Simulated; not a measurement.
Y16H: several calculations on one system

Part 1: Relaxation

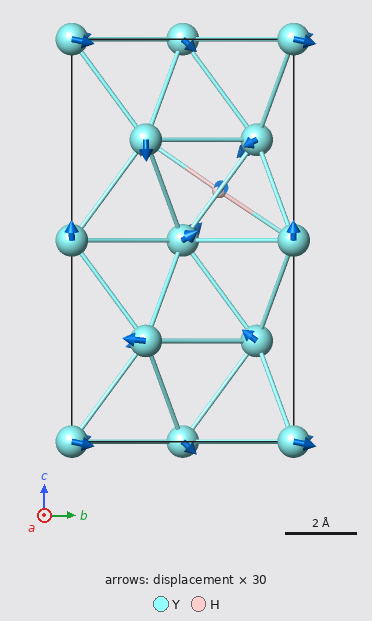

This is a relaxation of a defect cell of composition Y16H. The starting structure is drawn; blue arrows show the displacements, magnified 30 times.

Style: ball-and-stick. Shown: the cell of the calculation, along the a axis.

It is an interstitial H in hcp Y. The run prepares the start of a later molecular dynamics calculation, from a guessed geometry.

All numbers below come from an electronic-structure code, DFT PBE, scalar-relativistic, plane waves, PAW.

The input:
```yaml
crystal:
  lattice:
    - [-3.65, -6.321985, 0.0]
    - [5.475, -3.160993, 0.0]
    - [0.0, 0.0, 11.4683]
  atoms:
    - { symbol: "Y", position: [0.75, 0.5, 0.0] }
    - { symbol: "Y", position: [0.5, 0.3333333, 0.25] }
    - { symbol: "Y", position: [0.75, 0.5, 0.5] }
    - { symbol: "Y", position: [0.5, 0.3333333, 0.75] }
    - { symbol: "Y", position: [0.5, 0.0, 0.0] }
    - { symbol: "Y", position: [0.25, 0.8333333, 0.25] }
    - { symbol: "Y", position: [0.5, 0.0, 0.5] }
    - { symbol: "Y", position: [0.25, 0.8333333, 0.75] }
    - { symbol: "Y", position: [0.25, 0.5, 0.0] }
    - { symbol: "Y", position: [0.0, 0.3333333, 0.25] }
    - { symbol: "Y", position: [0.25, 0.5, 0.5] }
    - { symbol: "Y", position: [0.0, 0.3333333, 0.75] }
    - { symbol: "Y", position: [0.0, 0.0, 0.0] }
    - { symbol: "Y", position: [0.75, 0.8333333, 0.25] }
    - { symbol: "Y", position: [0.0, 0.0, 0.5] }
    - { symbol: "Y", position: [0.75, 0.8333333, 0.75] }
    - { symbol: H, position: [0.0131327, 0.6649965, 0.6231119] }
basis:
  ecutwfc: 420.0
kpoints:
  mp_grid: { grid: [2, 2, 1] }
hamiltonian:
  xc: pbe
scf:
  occupations: { method: fermi_dirac, width: 0.1 }
  lower_state_search: "off"
relax:
  f_tol: 0.08
  max_steps: 25
  adjacent_minimum: "off"
```

Command:
```bash
dft run input.yaml --threads 2 --pin off --max-ram 5120MiB --backend cpu --events-out ev --progress --plain --runs-dir out
```

> Describe the change and its energy.

The energy falls by 13.5 meV per cell of the calculation in 2 geometry steps. The largest force component goes from 0.096 to 0.066 eV/Å. The atom that moves furthest is Y8 (0.028 Å along [−1 −2 −1]). By element the largest moves are Y 0.028 Å, H 0.024 Å. The lattice vectors keep their values. Among the contacts that change: Y8–Y11 3.558 → 3.508 Å, Y2–Y11 3.558 → 3.594 Å, Y16–H17 2.634 → 2.600 Å, Y11–Y12 3.558 → 3.526 Å.

Limits of the set-up: the k-point mesh may be coarse for a cell with partly filled bands; the periodic images lie only 6.3 Å apart, so the values are limited by the cell's size.

Part 2: Dynamics

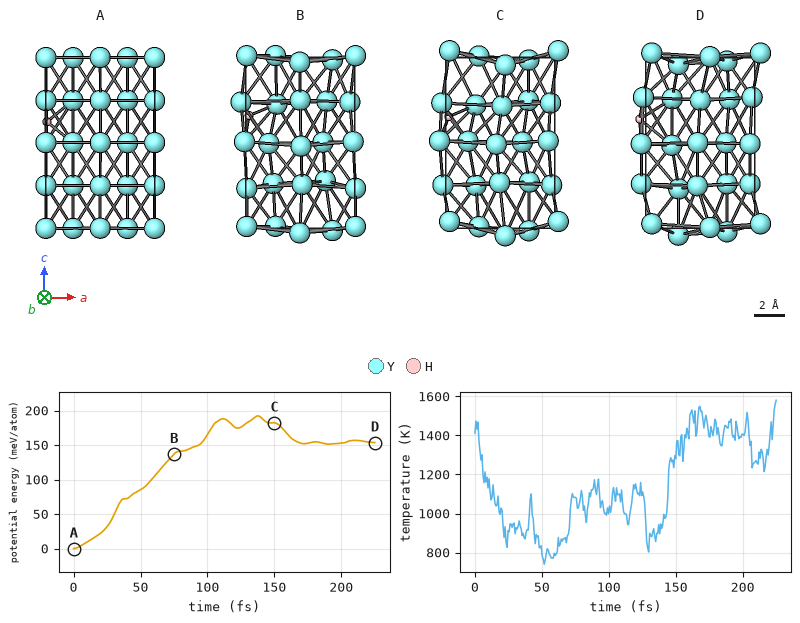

A Born-Oppenheimer molecular dynamics run of Y with an interstitial H (17 atoms in the cell), 225 fs long. Frames (A at 0 fs, B at 75 fs, C at 150 fs, D at 225 fs) and the history of the run. The picture is a ball-and-stick view of the simulation cell, seen along the b axis. Bonds to atoms that aren't drawn are left out.

Method: DFT PBE, scalar-relativistic, plane waves, PAW. Run with plane-wave cutoff 420 eV; k-point mesh 2 × 2 × 1; Fermi-Dirac smearing 0.1 eV; Langevin thermostat (NVT); set temperature 1500 K; time step 0.75 fs; friction 0.01 per fs.

The input:
```yaml
crystal:
  lattice:
    - [-3.65, -6.321985, 0.0]
    - [5.475, -3.160993, 0.0]
    - [0.0, 0.0, 11.4683]
  atoms:
    - { symbol: "Y", position: [0.75001549, 0.50212748, -0.00108184] }
    - { symbol: "Y", position: [0.5001653, 0.3302929, 0.24950255] }
    - { symbol: "Y", position: [0.75124726, 0.50228388, 0.5008005] }
    - { symbol: "Y", position: [0.50062953, 0.33252153, 0.74858963] }
    - { symbol: "Y", position: [0.5000444, 0.00301299, 0.00042558] }
    - { symbol: "Y", position: [0.25071989, 0.83118793, 0.25091441] }
    - { symbol: "Y", position: [0.50070181, 0.0004966, 0.50135574] }
    - { symbol: "Y", position: [0.24858839, 0.83028429, 0.74848439] }
    - { symbol: "Y", position: [0.25072143, 0.50206672, -0.00105823] }
    - { symbol: "Y", position: [0.00021156, 0.32977778, 0.25022716] }
    - { symbol: "Y", position: [0.24856209, 0.50293943, 0.50147641] }
    - { symbol: "Y", position: [0.00040255, 0.33342453, 0.74816322] }
    - { symbol: "Y", position: [0.00015933, 0.00342339, -0.00039755] }
    - { symbol: "Y", position: [0.75003473, 0.83107551, 0.25095506] }
    - { symbol: "Y", position: [0.00041329, -4.89e-05, 0.50169938] }
    - { symbol: "Y", position: [0.75057497, 0.831233, 0.74938905] }
    - { symbol: H, position: [0.00994067, 0.66556384, 0.62366644] }
basis:
  ecutwfc: 420.0
kpoints:
  mp_grid: { grid: [2, 2, 1] }
hamiltonian:
  xc: pbe
scf:
  occupations: { method: fermi_dirac, width: 0.1 }
  lower_state_search: "off"
md:
  timestep: 0.75
  n_steps: 300
  ensemble: nvt_langevin
  temperature: 1500.0
  initial_velocities: maxwell_boltzmann
  seed: 524236
  friction: 0.01
```

Command:
```bash
dft run input.yaml --threads 2 --pin off --max-ram 5120MiB --backend cpu --events-out ev --progress --plain --runs-dir out
```

### What do the frames and curves show?

The mean temperature in the second half is 1280 K (standard deviation 204 K). The temperature is still climbing (1006 K in the second quarter, 1398 K in the last), so the run isn't equilibrated. The potential energy still changes at the end, so equilibrium isn't shown. The potential energy in the second half lies on average 166 meV per atom above the first frame. In the second half of the run the atoms are, in the root-mean-square, this far from where they began (common drift taken out): H 0.46 Å, Y 0.39 Å. That is small against the typical shortest distance between atoms in the first frame, about 3.5 Å: the atoms vibrate about their sites and the arrangement holds.

Limits of the set-up: the k-point mesh may be coarse for a cell with partly filled bands; the periodic images lie only 6.3 Å apart, so the values are limited by the cell's size.

The run took 21 min on 2 threads of Intel(R) Xeon(R) Platinum 8375C CPU @ 2.90GHz (Ice Lake) (shared host), peak memory 1.1 GiB.

Part 3: Dynamics

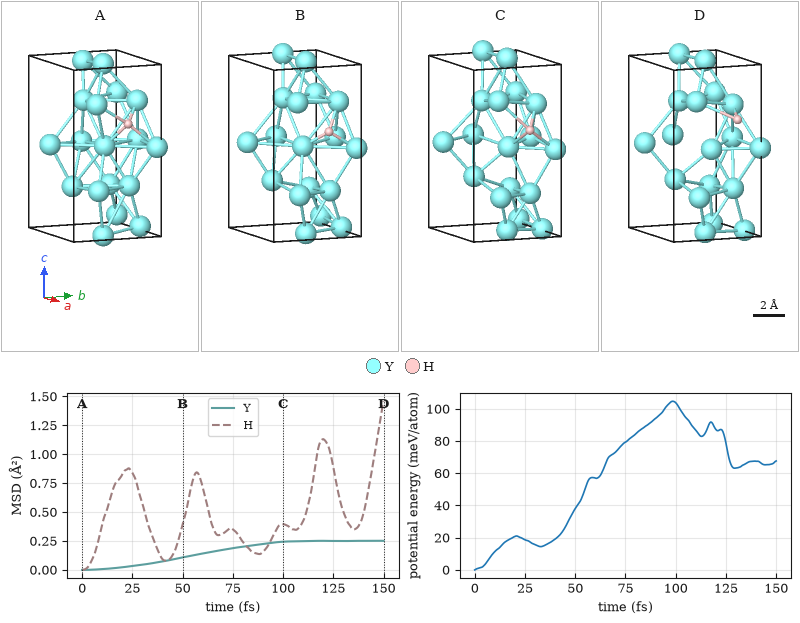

A Born-Oppenheimer molecular dynamics run of Y with an interstitial H (17 atoms in the cell), 150 fs long. It starts from the last geometry of an earlier run, with fresh velocities. Frames (A at 0 fs, B at 50 fs, C at 100 fs, D at 150 fs) and the history of the run. A ball-and-stick model of the simulation cell, seen slightly off an axis. Bonds to atoms that aren't drawn are left out.

All numbers below come from an electronic-structure code, DFT PBE, scalar-relativistic, plane waves, PAW. Run with plane-wave cutoff 420 eV; k-point mesh 2 × 2 × 1; Fermi-Dirac smearing 0.1 eV; Langevin thermostat (NVT); set temperature 2100 K; time step 0.5 fs; friction 0.02 per fs.

> Describe the run.

Over the second half the temperature averages 2088 K (spread ±350 K). The potential energy in the second half lies on average 82.7 meV per atom above the first frame. Root-mean-square distances from the starting positions over the second half, with the common drift of all atoms taken out: H 0.73 Å, Y 0.49 Å. The run lasts only 150 fs, too short to tell vibration from diffusion.

Limits of the set-up: the k-point mesh may be coarse for a cell with partly filled bands; the periodic images lie only 6.3 Å apart, so the values are limited by the cell's size.

The run took 20 min on 2 threads of Intel(R) Xeon(R) Platinum 8375C CPU @ 2.90GHz (Ice Lake), with other jobs on the host, peak memory 1.1 GiB.
